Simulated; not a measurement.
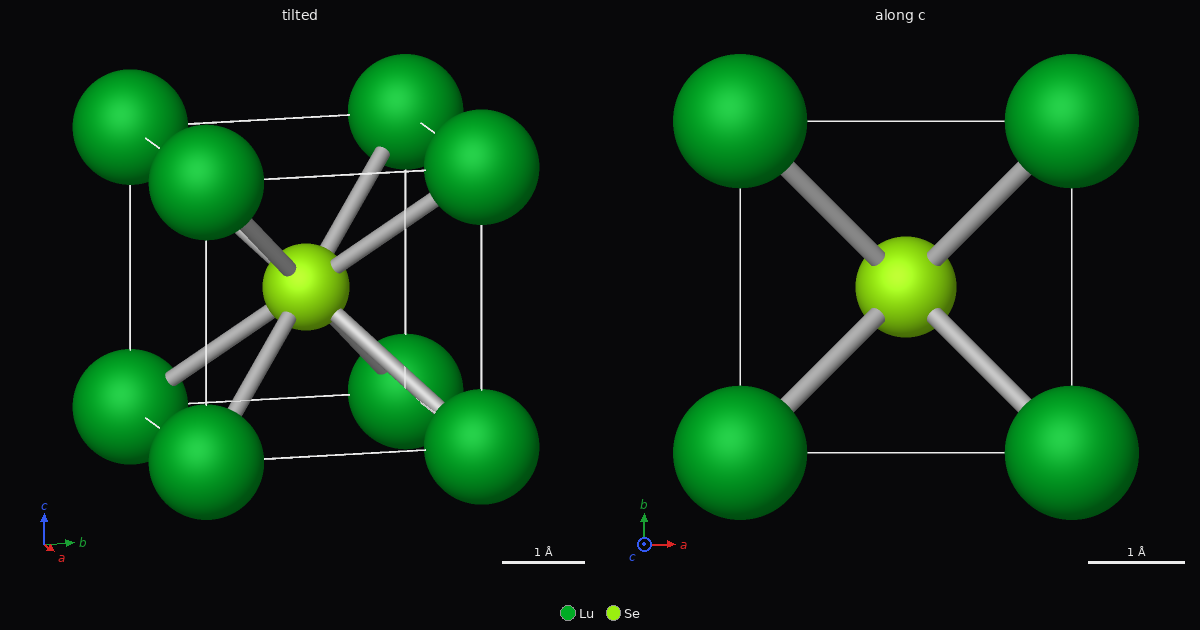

The crystal in a ball-and-stick representation, seen slightly off an axis and along the c axis. Thin lines show the conventional unit cell, with boundary atoms drawn in all their periodic places.

LuSe, caesium chloride (CsCl, B2) type, space group Pm-3m (No. 221), a = 3.489 Å, b = 3.489 Å, c = 3.489 Å, α = 90.00°, β = 90.00°, γ = 90.00°. It derives from a structure type filled with these elements by a generator (whether the compound takes this form wasn't checked). Earlier steps of the study may have refined or changed the cell and positions. A calculation with the program used it as input.

This one geometry was computed with an electronic-structure code (DFT, plane waves, PAW) at five levels of theory: PBEsol, PBE, LDA, PBE with spin-orbit coupling and r2SCAN.

### Which level gives the highest pressure at this volume, and what does that say about its equilibrium volume?

Highest: PBE (-0.1 GPa) and PBE with spin-orbit coupling (-0.2 GPa), which points to the largest equilibrium volume. Lowest, with the smallest volume: LDA (-7.0 GPa). Levels within 0.5 GPa of each other can't be told apart.

### How does the band gap change with the level of theory?

All levels give a metal.

### Collect the results in a table.

| level | cutoff (eV) | k-mesh of the run's cell | gap (eV) | pressure (GPa) |
| --- | --- | --- | --- | --- |
| PBEsol | 420 | 10×10×10 | metal | -4.2 |
| PBE | 420 | 10×10×10 | metal | -0.1 |
| LDA | 420 | 10×10×10 | metal | -7.0 |
| PBE with spin-orbit coupling | 420 | 10×10×10 | metal | -0.2 |
| r2SCAN | 500 | 10×10×10 | metal | -1.5 |

Gaps are taken on the k-mesh, the band path or extra points of each run.

Wall times with 2 atoms in the input: PBE single point, 2.7 s; PBEsol single point, 3 s; LDA single point, 3.5 s; r2SCAN single point, 8.5 s; PBE single point with spin-orbit coupling, 28 s. They ran on 2 threads of Arm Neoverse V1. Launch command: `dft run input.yaml --threads 2 --pin off --max-ram 2662MiB --backend cpu --events-out ev --progress --plain --runs-dir out`. This isn't a like-for-like benchmark. The hosts were shared, and the program was a development build.
